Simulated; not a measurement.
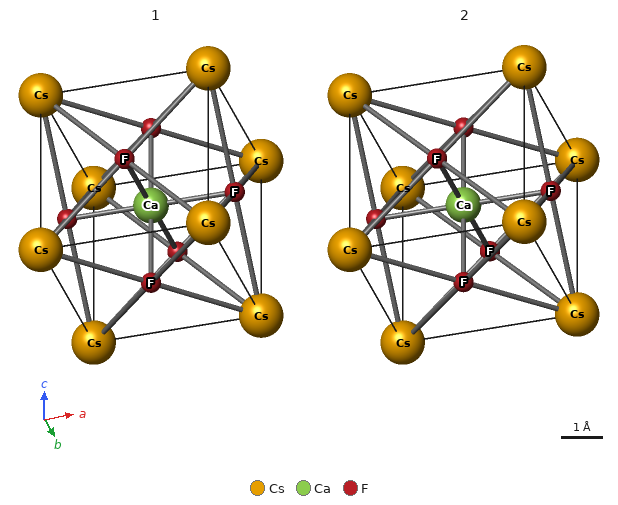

Two geometries of crystalline CsCaF$_{3}$ (built on the cubic perovskite type) at its r2SCAN-relaxed geometry: one is the relaxed structure, the other was perturbed away from it. The picture is a ball-and-stick view of the cell of the calculation, seen from a free direction.

Method: DFT, r2SCAN, plane waves, PAW. Set-up: plane-wave cutoff 500 eV; k-point mesh 6 × 6 × 6; occupations fixed; no spin polarisation.

Which is the distorted one, and what does the distortion cost?

Structure 1 is the perturbed one. The cell is strained by −4.0 % along a and none across it (volume −4.0 %). The atoms were relaxed with r2SCAN under that strain, and this is a single point on that geometry. It costs 12.0 meV per atom. The pressure goes from 0.0 to 2.7 GPa. The principal stresses (compression positive) are 5.6 GPa along a and 1.2 GPa across it. All forces vanish by symmetry. Among the bonded contacts that change: Ca–F 2.258 → 2.168 to 2.258 Å, Cs–F 3.193 → 3.130 to 3.193 Å. The space group (tolerance 0.01 Å) goes from Pm-3m (No. 221) to P4/mmm (No. 123).

Of two timed runs behind this (r2SCAN single point; inputs of 5 atoms), the shorter took 2.6 s of wall time and the longer 4.1 s, on 4 threads of Arm Neoverse V2. The hosts were shared, so the times are rough. The program was a development build.
